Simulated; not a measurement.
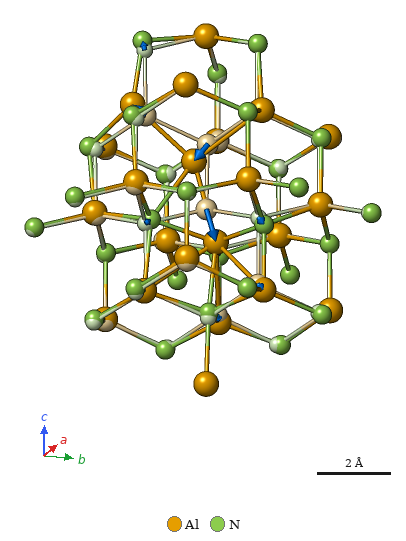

A relaxation of a defect cell of composition Al₄₉N₄₇ (cell charge +1). The starting structure is drawn faded, the final one solid; blue arrows show the displacements, at their true length.

Style: ball-and-stick. Shown: the atoms within 5.0 Å of the atom that moves most (axes of the cell of the calculation (origin shifted)), from a free direction.

These are results of an electronic-structure code, DFT, PBEsol, PAW, plane waves, not measurements. Settings: plane-wave cutoff 420 eV; k-point mesh 1 × 1 × 1; mesh shifted by (0.25, 0.25, 0.25); collinear spin; atoms relaxed in a fixed cell; force threshold 0.03 eV/Å; at most 80 steps.

Which element moves most?

Aluminium: up to 0.97 Å, against 0.28 Å for nitrogen.

What did the optimiser do to the structure, and how much energy did it gain?

The energy falls by 11.603 eV per cell of the calculation in 16 geometry steps. Largest force component: 14 eV/Å at the start, 0.0097 eV/Å at the end. An Al atom moves most: 0.97 Å roughly along [0 1 −3]. By element the largest moves are Al 0.97 Å, N 0.28 Å. The cell stays as it was. Near-neighbour distances that change, for instance: Al–N 3.108 → 2.039 Å, Al–N 3.035 → 2.185 Å, Al–Al 3.118 → 2.544 Å, Al–Al 1.855 → 2.427 Å. New near contacts form, among them: Al–N (3.11 → 2.04 Å). Bond angles that change, for instance: Al–Al–N 109.0° → 60.4°, Al–Al–Al 108.9° → 145.5°, Al–N–Al 108.1° → 82.0°. The run may lie on a higher electronic state than the lowest, so the end point isn't shown to be the ground-state structure.

Limits of the set-up: the cell is charged, on a uniform background, and energies carry no finite-size correction.

The PBEsol relaxation behind this (96 atoms in its input) took 26 s (wall time) on one NVIDIA GB200 GPU, with 8 threads of Arm Neoverse V2. The command was `dft run in.yaml --threads 8 --pin off --max-ram 118750MiB --runs-dir r --events-out ev --progress --plain --backend cuda --devices 0, --max-vram 170GiB`. The host was shared, so the time is rough. The program was a development build.
